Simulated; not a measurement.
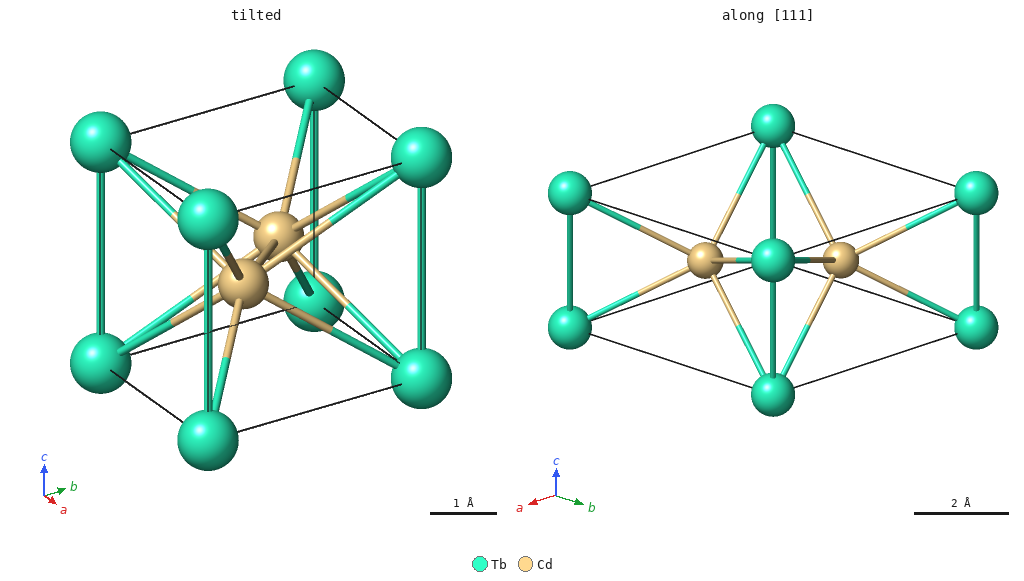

Structure drawing (ball-and-stick), viewed slightly off an axis and along [111]. Thin lines show the unit cell, with boundary atoms drawn in all their periodic places.

Give a description of the structure.

Its composition is TbCd2. Within 0.01 Å the space group is P6/mmm (No. 191), primitive hexagonal: AlB₂ type. Counting shared atoms by their share gives 1 Tb, 2 Cd, or 3 atoms. The Tb atoms are each bonded to twelve Cd and two Tb (about 3.4 Å to Cd, 3.5 Å to Tb). Each Cd atom is coordinated by six Tb and three Cd (about 3.4 Å to Tb, 2.9 Å to Cd). The bonds build a three-dimensional framework.

The cell started as a structure type known for this compound. Earlier steps of the study may have refined or changed the cell and positions. A calculation with the program used it as input.

Run time: the run behind this (3 atoms in its input, 2 SCF iterations) took 79 s on 2 threads of Arm Neoverse V2, with a peak memory of 1.3 GiB. The host was shared, and the program was a development build.
